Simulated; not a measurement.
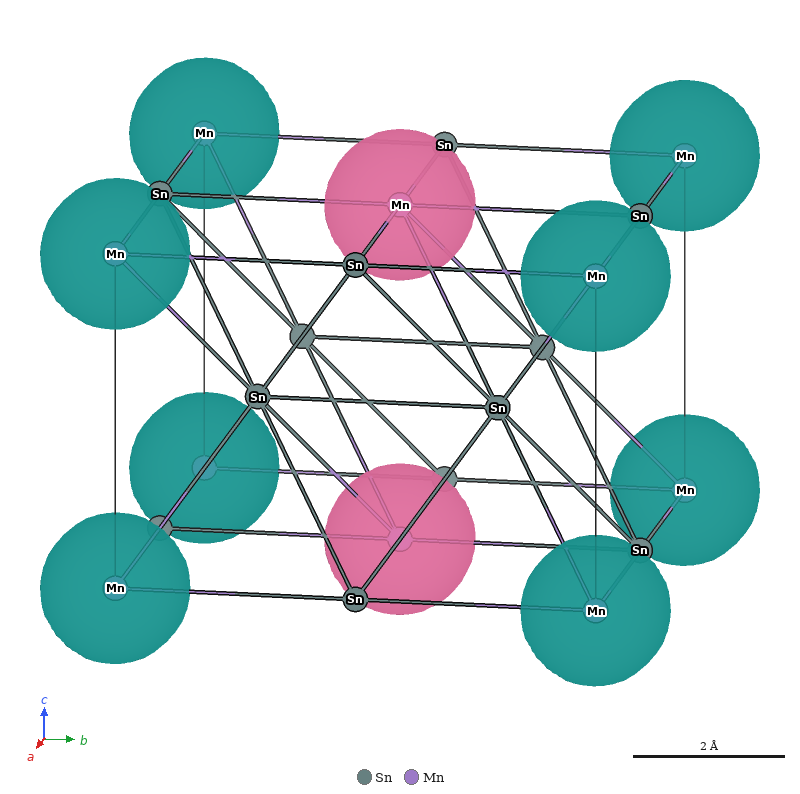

The picture shows: MnSn₃. Isosurfaces of the magnetisation density (up minus down) at +0.15 (teal) and −0.15 e/Å³ (pink), seen slightly off an axis. Sticks mark near contacts.

Space group Pm-3m (the run itself found P4/mmm); started from the Cu3Au (L1_2) prototype, which need not be the ambient phase; spin-polarised.

Method: DFT PBE, scalar-relativistic, plane waves, PAW.

Q: Which atoms carry the moments, and with what signs?

A: The largest spin moments sit on Mn: +4.2 μB and −4.2 μB in one cell of 8 atoms: antiferromagnetic in this solution, which needn't be the ground state, with some nearest magnetic neighbours parallel and some opposed. The cell of the calculation (8 atoms) carries 0.0 μB of net spin moment.

Time and hardware: a run of the PBE single point behind this took 1.7 min of wall time on one thread of Intel Xeon Platinum 8259CL (Skylake/Cascade Lake). Shared host; development build.
